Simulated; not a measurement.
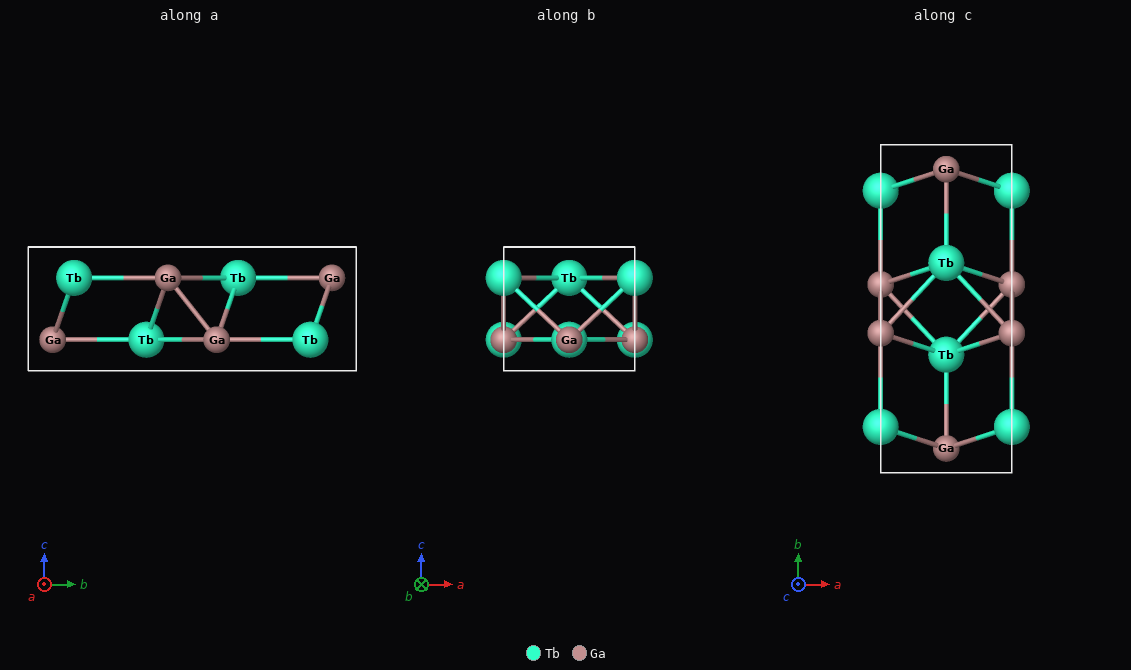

A ball-and-stick picture of a crystal structure, seen along the a axis, along the b axis and along the c axis. Lines trace the edges of the conventional unit cell.

Lattice parameters: a = 4.4728 Å, b = 11.1871 Å, c = 4.2187 Å, α = 90.000°, β = 90.000°, γ = 90.000°.

Question: Write down what is shown as a CIF in P1 with every atom of the cell, with free fractional coordinates to two decimals.

Answer:
```cif
data_structure
_symmetry_space_group_name_H-M 'P 1'
_symmetry_Int_Tables_number 1
_cell_length_a 4.4728
_cell_length_b 11.1871
_cell_length_c 4.2187
_cell_angle_alpha 90.000
_cell_angle_beta 90.000
_cell_angle_gamma 90.000
_cell_volume 211.10
loop_
_atom_site_label
_atom_site_type_symbol
_atom_site_fract_x
_atom_site_fract_y
_atom_site_fract_z
_atom_site_occupancy
Tb1 Tb 0.00 0.14 0.75 1
Tb2 Tb 0.50 0.36 0.25 1
Ga1 Ga 0.00 0.43 0.75 1
Ga2 Ga 0.50 0.07 0.25 1
Tb3 Tb 0.50 0.64 0.75 1
Tb4 Tb 0.00 0.86 0.25 1
Ga3 Ga 0.50 0.93 0.75 1
Ga4 Ga 0.00 0.57 0.25 1
```

It goes back to a structure type known for this compound. The cell was then strained or its atoms displaced on purpose. It was set up as input for a calculation with the program.

Run time: the PBE fixed-volume relaxation behind this (4 atoms in its input) was stopped at its time limit after 1.9 min of wall time on 2 threads of Arm Neoverse N1. Launch command: `dft run input.yaml --threads 2 --pin off --max-ram 2662MiB --backend cpu --events-out ev --progress --plain --runs-dir out`. The host was shared with other jobs. The program was a development build.
